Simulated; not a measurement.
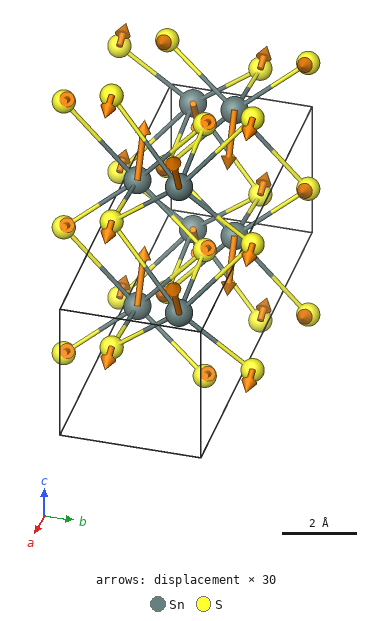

This is a relaxation of solid SnS (a generated structure, set up in Pnma). The starting structure is drawn; orange arrows show the displacements, magnified 30 times.

Style: ball-and-stick. Shown: the cell of the calculation, repeated 1 × 1 × 2 with one cell outlined, from a free direction.

Level of theory: DFT, PBE, plane-wave PAW, default files, scalar-relativistic. Set-up: plane-wave cutoff 420 eV; k-point mesh 4 × 11 × 10; occupations fermi dirac; smearing width 0.02 eV; no spin polarisation; atoms relaxed in a fixed cell; force threshold 0.02 eV/Å; at most 60 steps.

**Which element moves most?**

Tin: up to 0.056 Å, against 0.025 Å for sulfur.

**What happened in the run?**

The largest moves, 0.056 Å, are those of Sn atoms. Largest moves by element: Sn 0.056 Å, S 0.025 Å. The cell doesn't change. Near-neighbour distances that change, for instance: S–Sn 3.153 → 3.106 Å, S–Sn 2.647 → 2.687 Å, S–Sn 2.589 → 2.628 Å. The space group stays Pnma (No. 62). After 3 accepted moves (4 points after the start) the energy has fallen by 5.9 meV per atom. The largest force component goes from 0.34 to 0.0072 eV/Å. The line search rejected the trial step at point 1 of the run, counted from 0.

Time and hardware: the run behind this (8 atoms in its input) took 3 min of wall time on one thread of Intel Xeon Platinum 8488C (Sapphire Rapids), with a peak memory of 1 GiB. Command: `dft run input.yaml --threads 1 --pin off --max-ram 3072MiB --backend cpu --events-out ev --progress --plain --runs-dir out`. The host was shared, so the time is rough. The program was a development build.
